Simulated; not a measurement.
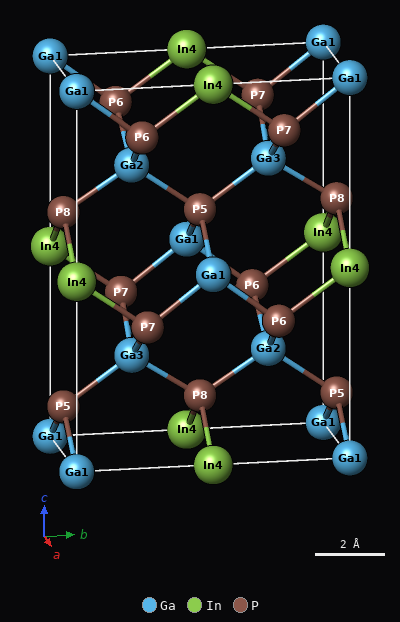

Figure 1. The structure (ball-and-stick view of the cell 2 times as large as that of the calculation, set on its symmetry axes, seen slightly off an axis; atoms are numbered from 1 in the order of the input). An atom can appear more than once, as a periodic image. Near neighbours in the periodic cell (some may lie outside the picture): Ga has 4 P at 2.41 to 2.49 Å; In has 4 P at 2.56 to 2.58 Å; P has 4 Ga at 2.48 to 2.49 Å; P has 3 Ga at 2.45 Å and 1 In at 2.58 Å; P has 2 Ga at 2.41 Å and 2 In at 2.56 Å.

## InGa$_{3}$P$_{4}$: single-point calculation

InGa$_{3}$P$_{4}$ (Amm2, 8 atoms in the cell), computed with DFT, PBE, plane waves, PAW, no spin polarisation.

The structure was built on a prototype by a generator; it need not be a known phase. The geometry comes from this level: PBE. It belongs to a series of runs on one base structure; here: volume +6%. Figures and captions count atoms from 1; the log counts them from 0 in places.

**Input**
```yaml
crystal:
  lattice:
    - [4.0503503843, 0.0, 0.0]
    - [0.0, 4.0547045873, 5.7385775816]
    - [0.0, -4.0547045873, 5.7385775816]
  atoms:
    - { symbol: Ga, position: [0.0, -0.0003174584, -0.0003174584] }
    - { symbol: Ga, position: [0.5, -9.52197e-05, 0.5003339615] }
    - { symbol: Ga, position: [0.5, 0.5003339615, -9.52197e-05] }
    - { symbol: In, position: [0.0, 0.499405085, 0.499405085] }
    - { symbol: P, position: [0.5, 0.1250567402, 0.1250567402] }
    - { symbol: P, position: [0.0, 0.1099787435, 0.6299117368] }
    - { symbol: P, position: [0.0, 0.6299117368, 0.1099787435] }
    - { symbol: P, position: [0.5, 0.6357264111, 0.6357264111] }
kpoints:
  mp_grid: { grid: [6, 4, 4] }
hamiltonian:
  xc: pbe
scf:
  occupations: { method: fixed }
  n_extra_bands: 6
output:
  forces: true
  stress: true
  eigenvalues: true
```

Run on 2 threads of Arm Neoverse V2, 24 GiB of memory available, shared host.

Command:
```bash
dft run input.yaml --threads 2 --pin off --max-ram 3686MiB --backend cpu --events-out ev --progress --plain --runs-dir out
```

**What the program printed**
```
scf.n_extra_bands = 6 over 36 filled bands (N_el = 72.0): the run solves 42 bands
Engine: dft, aarch64-unknown-linux-gnu
Pseudopotentials: kind: paw
Pseudopotential: Ga, paw, valence charge 13, recommended cutoff 420 eV (normal), Ga.paw
Pseudopotential: In, paw, valence charge 13, recommended cutoff 420 eV (normal), In.paw
Pseudopotential: P, paw, valence charge 5, recommended cutoff 420 eV (normal), P.paw
Functional definition: PBE
  parameter kappa = 0.804
  parameter beta = 0.06672455060314922
  exchange = pbe_x(kappa = kappa, mu = beta*pi^2/3)
  correlation = pbe_c(beta = beta)
Crystal: 8 atoms, lattice volume = 188.489 Å³
Basis set: ecut = 420 eV, 3699 PW (Γ), exchange–correlation on 60×96×96 points (8 copies of the dense FFT grid, shifted against one another)
Bands: 42, of which v1, the nominal top of the filled ones, is band 36 counted from 1 (35 counted from 0)
Symmetry: 4 space group operations
Space group: Amm2 (ITA 38), of the structure as read, at distance tolerance 5.7e-5 Å
k-points: 28 of 96 (time reversal used)
Non-local potential: Ga, projectors of the file, l = 0: 2, l = 1: 2, l = 2: 3, l = 3: 1
Non-local potential: In, projectors of the file, l = 0: 2, l = 1: 2, l = 2: 2, l = 3: 2
Non-local potential: P, projectors of the file, l = 0: 2, l = 1: 2, l = 2: 2
PAW form: soft (Blöchl's): semilocal exchange-correlation on the pseudo side does not see the compensation charge
PAW one-centre angular grid: Ga, 590 points (default); XC on 64 Gauss nodes
PAW one-centre angular grid: In, 590 points (default); XC on 64 Gauss nodes
PAW one-centre angular grid: P, 110 points (default); XC on 64 Gauss nodes
Initial density: superposition of atomic densities (neutral atoms: chi_scale 0, normalization atom), corrected by the library's trained network
Initial wavefunctions: pseudopotential atomic-orbital guess
Functional: x = pbe(κ = 0.804, μ = 0.2195149727645171), c = pbe(β = 0.06672455060314922)
SCF iter   1: F=—  HF=-19972.342768 eV  |F-HF|=—  |Δ(HF+E_count)|=         —  Δρ=1.45e-3  dr2=9.08e-3  ethr=1.77e-3  ⟨swp⟩=5.7  Hψ=4183  notcnv=0  defer=102
preconditioner: auto → Resta (q_TF=auto, 2.324 Å⁻¹)  ε∞=4.1  [insulator: Δε(μ)=0.548 eV  Ē_g=13.016 eV  n_scr=36 (ndim 8)  ℏωp=22.9 eV  f_vac=0.028  ε∞_Penn≈4.1]
SCF iter   2: F=—  HF=-19972.334929 eV  |F-HF|=—  |Δ(HF+E_count)|=   7.84e-3  Δρ=9.10e-4  dr2=2.29e-3  ethr=1.26e-5  ⟨swp⟩=3.0  Hψ=2572  notcnv=0  defer=112
SCF iter   3: F=—  HF=-19972.334819 eV  |F-HF|=—  |Δ(HF+E_count)|=   1.10e-4  Δρ=4.10e-4  dr2=5.71e-4  ethr=3.17e-6  ⟨swp⟩=2.0  Hψ=2196  notcnv=0  defer=112
SCF iter   4: F=—  HF=-19972.334959 eV  |F-HF|=—  |Δ(HF+E_count)|=   1.40e-4  Δρ=1.77e-4  dr2=8.87e-5  ethr=7.92e-7  ⟨swp⟩=2.0  Hψ=2184  notcnv=0  defer=112
SCF iter   5: F=—  HF=-19972.335015 eV  |F-HF|=—  |Δ(HF+E_count)|=   5.54e-5  Δρ=6.46e-5  dr2=1.19e-5  ethr=1.23e-7  ⟨swp⟩=2.0  Hψ=1720  notcnv=0  defer=112
SCF iter   6: F=—  HF=-19972.335036 eV  |F-HF|=—  |Δ(HF+E_count)|=   2.09e-5  Δρ=1.86e-5  dr2=9.25e-7  ethr=1.66e-8  ⟨swp⟩=3.0  Hψ=2484  notcnv=0  defer=112
SCF iter   7: F=-19972.335037 eV  HF=-19972.335037 eV  |F-HF|=3.47e-9  |Δ(HF+E_count)|=   1.80e-6  Δρ=5.89e-6  dr2=7.84e-8  ethr=1.39e-10  ⟨swp⟩=14.1  Hψ=7529  notcnv=0
SCF 1 converged in 7 iterations: F = -19972.335037 eV  dr2 = 7.84e-8
  greatest PAW one-centre occupation: 0.994 electrons in one spin orbital (limit 2), on the Ga atom at site 0 (counted from 0), in its partial waves of l = 2
```

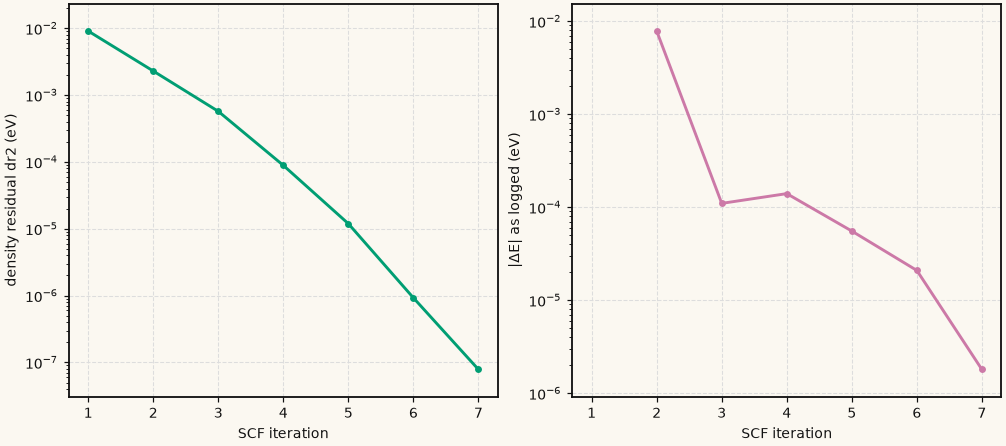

Figure 2. Convergence of the self-consistent field: density residual dr2 and size of the energy change against the SCF iteration. The residual falls at every step.

```
SCF converged after 7 iterations
Free energy (F): -19972.335037 eV
Harris-Foulkes:  -19972.335037 eV  (|F-HF|=3.47e-9)
Internal energy: -19972.335037 eV  (E = F + TS)
E sigma→0 (E₀):  -19972.335037 eV
Fermi energy:    6.030606 eV
--- Per-component energies (eV) ---
  E_band       = -293.298125
  E_kinetic    = 861.441224
  E_local      = -8265.203199  (includes V_loc(G=0)·N_el)
  E_nonlocal   = 1777.806185
  E_hartree    = 3707.646988
  E_xc         = -663.256857
  E_vxc        = -509.404787  (∫ρ·V_xc dr)
  E_paw        = -12402.227471  (= ΣΔE_a)
  E_vpaw       = -1573.240630  (= ΣTr[D̂ρ^β])
  E_aug_tail   = -0.000312  (compensation charges beyond the density's cutoff)
  E_ewald      = -4988.541594
  E_smearing   = -0.000000  (= −TS)
  E_closure    = -0.000000  (closes the sum)
  Σ components = -19972.335037   (vs F -19972.335037, Δ=0.00e0)
--- Forces (eV/Å), atoms counted from 1 ---
  atom   1  Ga     0.00000000     0.00000000    -0.04126243
  atom   2  Ga     0.00000000    -0.06572312     0.00066797
  atom   3  Ga     0.00000000     0.06572312     0.00066797
  atom   4  In     0.00000000     0.00000000     0.04196019
  atom   5  P     -0.00000000    -0.00000000    -0.00038383
  atom   6  P     -0.00000000     0.04349523     0.02840434
  atom   7  P     -0.00000000    -0.04349523     0.02840434
  atom   8  P     -0.00000000    -0.00000000    -0.05844312
  max |Σ_I F_I| component: 1.54e-5 eV/Å
--- Stress (GPa, compression-positive) ---
       -3.613747       0.000000       0.000000
        0.000000      -3.660002       0.000000
        0.000000       0.000000      -3.652062
  P = ⅓ Tr σ = -3.6419 GPa (-36.419 kbar)
--- Band table (eV; the first three rows and the last of 28) ---
  k-point 0: bands = ["-8.5731", "-8.5540", "-8.5416", "-8.5105", "-8.4984", "-8.4893", "-8.4843", "-8.4755", "-8.4714", "-8.4661", "-8.4598", "-8.4414", "-8.4303", "-8.4216", "-8.4143", "-8.0621", "-8.0116", "-7.9691", "-7.8904", "-7.8790", "-5.6413", "-3.9789", "-3.9264", "-3.2253", "-0.2452", "-0.0344", "0.2256", "3.6417", "3.6460", "4.8272", "4.9605", "4.9793", "5.1330", "5.9420", "5.9452", "6.0306", "6.5585", "7.1762", "7.4429", "7.8351", "7.9877", "9.8481"]
  k-point 1: bands = ["-8.5700", "-8.5529", "-8.5387", "-8.5089", "-8.4992", "-8.4899", "-8.4827", "-8.4787", "-8.4727", "-8.4652", "-8.4610", "-8.4404", "-8.4326", "-8.4208", "-8.4154", "-8.0641", "-8.0127", "-7.9696", "-7.8906", "-7.8792", "-5.4712", "-4.3333", "-3.8764", "-3.3734", "-0.0071", "0.2441", "0.8014", "3.2709", "3.7881", "4.0224", "4.4220", "4.6722", "5.0682", "5.1309", "5.7817", "5.8573", "7.2131", "7.6800", "7.9159", "8.4004", "8.7746", "10.0967"]
  k-point 2: bands = ["-8.5667", "-8.5517", "-8.5360", "-8.5073", "-8.4999", "-8.4908", "-8.4821", "-8.4794", "-8.4759", "-8.4643", "-8.4619", "-8.4379", "-8.4364", "-8.4191", "-8.4173", "-8.0662", "-8.0139", "-7.9702", "-7.8909", "-7.8795", "-5.0528", "-4.9187", "-3.7331", "-3.5920", "0.2146", "0.5028", "2.2903", "2.3829", "3.1659", "3.2886", "4.1097", "4.2852", "5.2484", "5.2534", "5.5323", "5.6312", "7.3635", "7.8411", "8.2198", "8.7440", "10.3340", "10.3862"]
  k-point 27: bands = ["-8.5725", "-8.5720", "-8.5436", "-8.5235", "-8.4968", "-8.4890", "-8.4833", "-8.4739", "-8.4683", "-8.4599", "-8.4495", "-8.4299", "-8.4298", "-8.4260", "-8.4219", "-8.0713", "-7.9946", "-7.9683", "-7.9059", "-7.8655", "-3.9756", "-3.9434", "-3.2381", "-3.2244", "-0.3850", "-0.1678", "-0.0275", "0.4241", "3.5915", "3.6451", "3.6677", "3.7192", "4.8156", "5.0122", "5.0534", "5.1789", "7.0992", "7.3397", "7.8121", "7.8183", "7.8922", "8.0150"]
```

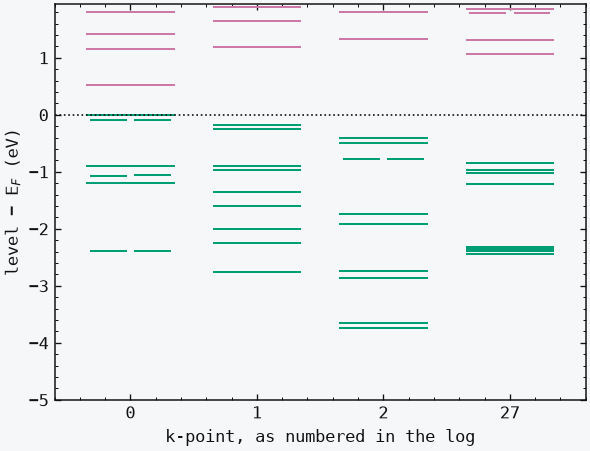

Figure 3. Kohn–Sham levels near the Fermi level (dotted) at the few k-points that the log prints; levels within 0.02 eV of each other stand side by side. Among these points the highest filled and lowest empty levels are 0.53 eV apart, which is the gap on the mesh.

**Key numbers**

| quantity | value |
| --- | --- |
| outcome | converged |
| space group (tolerance 0.01 Å) | Amm2 (38) |
| electrons treated | 72 |
| free energy | −19972.3350 eV |
| Fermi energy | 6.031 eV |
| gap on the k-point mesh | 0.53 eV |
| pressure | −3.64 GPa |
| largest force (length of the vector) | 0.066 eV/Å |
| wall time | 14 s (CPU time 27 s) |
| peak memory | 0.48 GiB |
